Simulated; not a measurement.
A series of calculations on O31Ca33

**1. Relaxation**

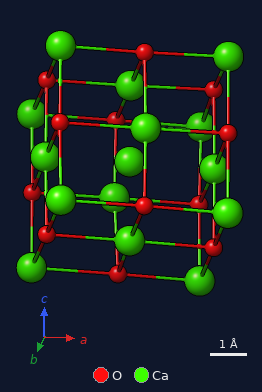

This is the input geometry for a relaxation of a defect cell of composition O31Ca33 (cell charge +2). A ball-and-stick model of the atoms within 4.2 Å of the atom that moves most (axes of the cell of the calculation (origin shifted)), seen from a free direction.

Level of theory: DFT, PBEsol, PAW, plane waves.

(plane-wave cutoff 420 eV; k-point mesh 1 × 1 × 1; mesh shifted by (0.25, 0.25, 0.25); no spin polarisation; atoms relaxed in a fixed cell; force threshold 0.03 eV/Å; at most 80 steps)

```
O Ca
1.0
     9.53520    0.00000    0.00000
     0.00000    9.53520    0.00000
     0.00000    0.00000    9.53520
O Ca
31 33
Direct
  0.24907 0.99976 0.00349
  0.24598 0.00176 0.50105
  0.25059 0.49809 0.00065
  0.74852 0.00258 0.00193
  0.75143 0.00243 0.50264
  0.75234 0.49907 0.99482
  0.74872 0.50424 0.49932
  0.99982 0.25090 0.00090
  0.99758 0.25331 0.50219
  0.99683 0.75090 0.99404
  0.99986 0.74808 0.49603
  0.49945 0.24615 0.00078
  0.49927 0.24920 0.50337
  0.50212 0.74683 0.00050
  0.49846 0.74901 0.49615
  0.00306 0.00077 0.25226
  0.99798 0.00199 0.74988
  0.00115 0.50404 0.25251
  0.00070 0.49916 0.74890
  0.50052 0.99972 0.24884
  0.50020 0.00025 0.75157
  0.49966 0.50162 0.24659
  0.49935 0.49742 0.75507
  0.24884 0.24830 0.24967
  0.25008 0.24979 0.74620
  0.25619 0.74872 0.25296
  0.25033 0.74966 0.74940
  0.74708 0.25121 0.24532
  0.75062 0.24745 0.74775
  0.75017 0.74947 0.24960
  0.75022 0.74831 0.75061
  0.24816 0.49756 0.50340
  0.99495 0.00151 0.00272
  0.00219 0.99772 0.49725
  0.99950 0.49948 0.99758
  0.99804 0.50345 0.50183
  0.49889 0.99544 0.99836
  0.50049 0.99720 0.49982
  0.49801 0.50032 0.99671
  0.50151 0.49762 0.49868
  0.24872 0.24676 0.99923
  0.25378 0.25147 0.50187
  0.25248 0.75018 0.99725
  0.24633 0.75224 0.49969
  0.75002 0.24893 0.99818
  0.74436 0.25340 0.49641
  0.75121 0.75124 0.00050
  0.74475 0.75356 0.49846
  0.25075 0.99817 0.25255
  0.25147 0.00100 0.75142
  0.24884 0.50286 0.25062
  0.25117 0.49764 0.74918
  0.74886 0.99989 0.24912
  0.75526 0.00170 0.74799
  0.74885 0.50172 0.25103
  0.74944 0.49715 0.74707
  0.99989 0.25011 0.25014
  0.99921 0.25011 0.74839
  0.99751 0.74664 0.25254
  0.99979 0.75074 0.75095
  0.49834 0.24862 0.24535
  0.50025 0.24784 0.75066
  0.50083 0.75139 0.25057
  0.50501 0.75074 0.74783
```

Q: Predict the outcome.

A: The atom that moves furthest is Ca32 (1.94 Å along [−1 −1 1]). Largest moves by element: Ca 1.94 Å, O 0.11 Å. The cell stays as it was. Near-neighbour distances that change, for instance: Ca32–Ca51 2.411 → 3.953 Å, Ca32–Ca58 4.082 → 2.542 Å, Ca32–Ca40 2.416 → 3.952 Å, Ca32–Ca44 2.429 → 3.952 Å. New near contacts form, among them: O19–Ca32 (3.32 → 2.10 Å), O25–Ca32 (3.31 → 2.10 Å), O9–Ca32 (3.34 → 2.10 Å). The energy falls by 7.724 eV per cell of the calculation in 14 geometry steps. Largest force component: 4.4 eV/Å at the start, 0.013 eV/Å at the end.

The end point in the same view:

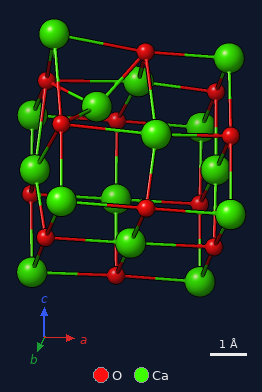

Limits of the set-up: the cell is charged, on a uniform background, and energies carry no finite-size correction.

**2. Relaxation**

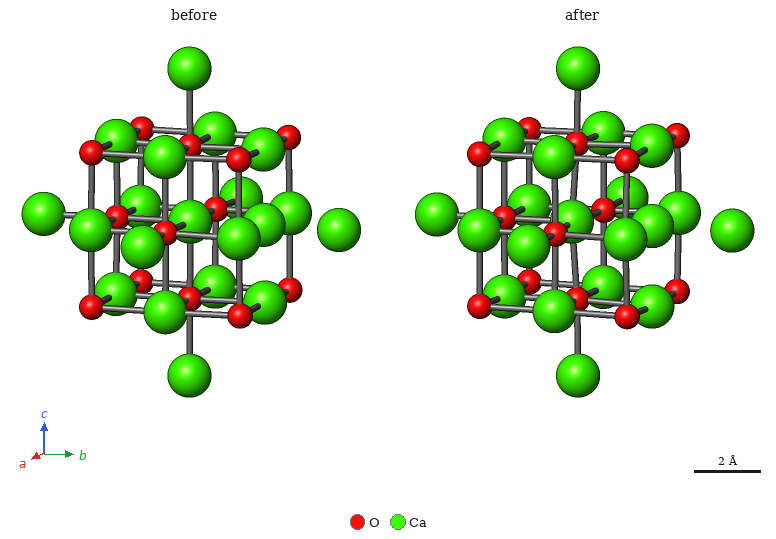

The structure of a defect cell of composition O₃₁Ca₃₃ before (left) and after (right) a relaxation, at one scale.

The picture is a ball-and-stick view of the atoms within 5.0 Å of the atom that moves most (axes of the cell of the calculation (origin shifted)), seen slightly off an axis.

Computed with DFT, PBEsol, PAW, plane waves. Settings: plane-wave cutoff 420 eV; k-point mesh 1 × 1 × 1; mesh shifted by (0.25, 0.25, 0.25); no spin polarisation; atoms relaxed in a fixed cell; force threshold 0.03 eV/Å; at most 80 steps.

Describe what moved and what it gained.

After 10 accepted moves (13 points after the start) the energy has fallen by 1.344 eV per cell of the calculation. Largest force component: 2.3 eV/Å at the start, 0.016 eV/Å at the end. The line search rejected the trial steps at points 8, 10, 12 of the run, counted from 0. The largest move is that of a Ca atom, 0.22 Å roughly along −b. By element the largest moves are Ca 0.22 Å, O 0.11 Å. The cell doesn't change. Some distances before and after: Ca–Ca 3.330 → 3.655 Å, Ca–Ca 3.352 → 3.656 Å, Ca–Ca 3.327 → 3.588 Å, Ca–Ca 3.423 → 3.666 Å. Among the angles between lasting bonds that change: Ca–O–Ca 90.3° → 102.7°, Ca–O–Ca 90.0° → 102.3°, O–Ca–O 179.6° → 167.5°.

**3. Defect**

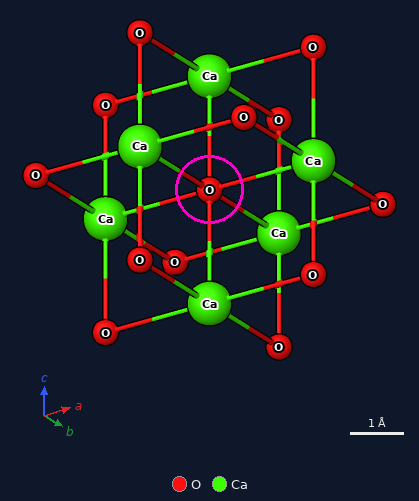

Perfect CaO. A ball-and-stick model of the atoms within 3.8 Å of one point, seen from a free direction.

Method: DFT, PBEsol, PAW, plane waves. Settings: plane-wave cutoff 420 eV; k-point mesh 1 × 1 × 1; mesh shifted by (0.25, 0.25, 0.25); collinear spin. Fermi-Dirac smearing of 0.01 eV. The axes drawn are those of the host's conventional cell.

An oxygen atom is replaced by calcium at the ringed place, in charge state 0. The supercell has 64 sites, and the atoms are relaxed at the host's cell.

How do the neighbours respond?

Answer. In the host the O atom has 6 Ca at 2.38 Å; the Ca atom ends with 6 Ca at 2.59 to 2.61 Å. Of the host's atoms, a calcium atom moves furthest from its site, by 0.23 Å. The cell's net moment is 2.00 μB.

The relaxed defect, seen from the same direction:

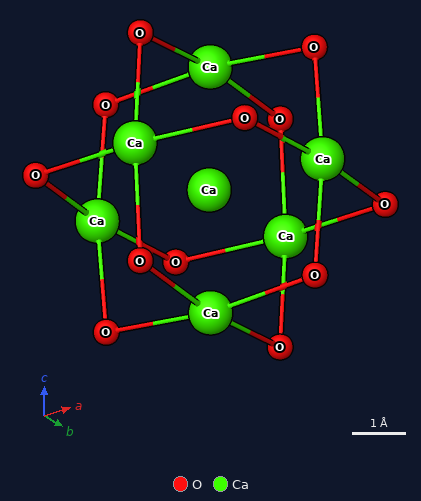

Time and hardware: 3 timed runs behind this (PBEsol relaxation; inputs of 64 atoms) took 6.1 to 10 s of wall time each, on one NVIDIA GB200 GPU, with 8 threads of Arm Neoverse V2. Launch command: `dft run in.yaml --threads 8 --pin off --max-ram 118750MiB --runs-dir r --events-out ev --progress --plain --backend cuda --devices 0, --max-vram 170GiB`. The machines were shared, so the times are rough. The program was a development build.
